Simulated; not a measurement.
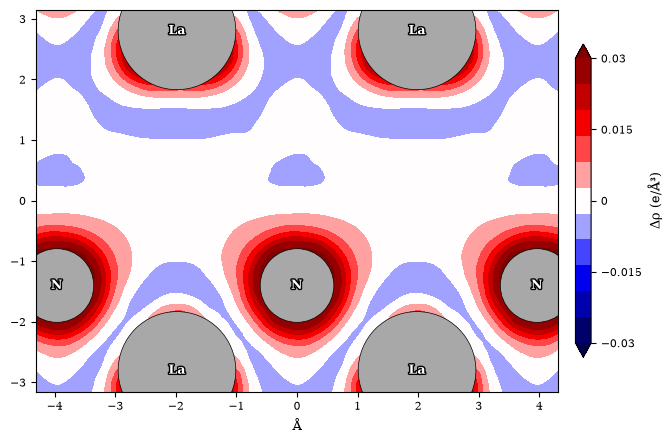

LaN. Difference of the valence pseudo-densities of two functionals at the same geometry, on the (011̄) plane of the calculation cell: one of LDA and r2SCAN less the other.

Both computed with an electronic-structure code (plane waves, PAW), on the same k-point mesh. Grey discs cover the atomic cores.

> Which was subtracted from which, and what does the map show?

It is r2SCAN less LDA. Against LDA, r2SCAN gives more density around N (+0.022 e/Å³ on average at 0.8 Å from the nucleus).

Of two timed runs behind this (inputs of 2 atoms), the shorter took 1.5 s of wall time and the longer 3.5 s, on 2 threads of Arm Neoverse V1. The hosts were shared, and the program was a development build.
